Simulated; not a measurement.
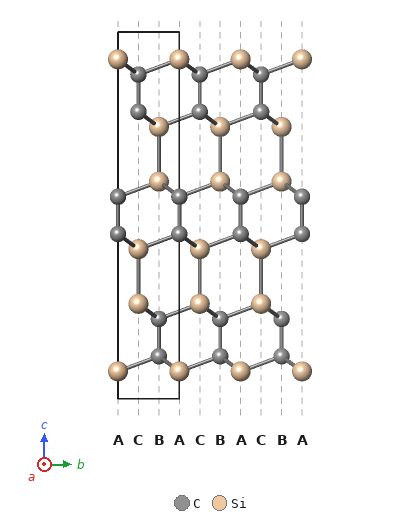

Projection along an edge of the hexagonal mesh, stacking direction c upwards. The dashed lines mark the three columns A (0, 0), B (1/3, 2/3) and C (2/3, 1/3). The sequence starts with the first layer at or above the cell's origin.

System SiC; source of the atomic positions: the input geometry of an electronic-structure calculation (not necessarily at equilibrium); the starting structure was generated, so it need not be a known form of this composition.

List the layers of one repeat.

Answer. Si(A) – C(B) – C(B) – Si(C) – Si(C) – C(A) – C(A) – Si(B) – Si(B) – C(C) – C(C) – Si(A) (twelve layers in 15.96 Å).

The run behind this (4 atoms in its input) took 3.1 min of wall time on one NVIDIA H100 GPU, with 2 threads of AMD EPYC 7R13 (Zen 3). The host was shared with other jobs. The program was a development build.
